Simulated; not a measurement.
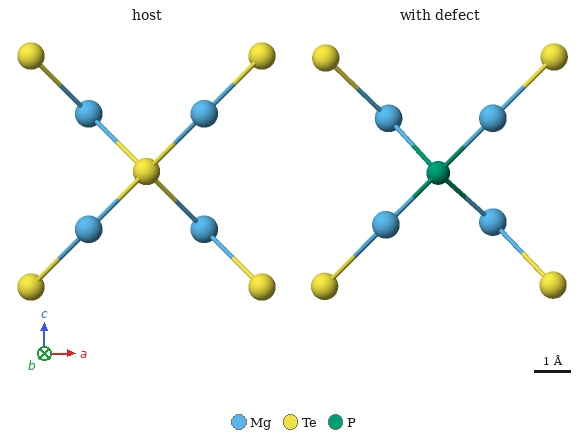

Left: perfect MgTe. Right: the same region with one point defect, after relaxing the atoms in a supercell of 64 sites. A ball-and-stick model of the atoms within 4.6 Å of one point, in a slice 4.2 Å thick across the line of sight, seen along the b axis.

Method: DFT, PBEsol, PAW, plane waves. (plane-wave cutoff 420 eV; k-point mesh 1 × 1 × 1; mesh shifted by (0.25, 0.25, 0.25); collinear spin) Fermi-Dirac smearing of 0.01 eV. A uniform background neutralises the charged cell. The axes drawn are those of the host's conventional cell.

What kind of defect was made?

A tellurium atom is replaced by phosphorus.

The charge state of the cell is +1.

What does the relaxation do around it?

In the host the Te atom has 4 Mg at 2.79 Å; the P atom ends with 4 Mg at 2.51 to 2.56 Å. Of the host's atoms, a magnesium atom moves furthest from its site, by 0.27 Å. The P atom itself moves about 0.07 Å from where it was put, the exact value depending on how a shift of the host is counted. The cell's net moment is 1.96 μB.

Limits of the set-up: the cell is charged, on a uniform background, and energies carry no finite-size correction.

Time and hardware: the run behind this (64 atoms in its input, 3 SCF iterations) took 17 s on one NVIDIA GB300 GPU, with 8 threads of Arm Neoverse V2. Launch command: `dft run in.yaml --threads 8 --pin off --max-ram 118750MiB --runs-dir r --events-out ev --progress --plain --backend cuda --devices 0,`. The machine was shared, and the program was a development build.
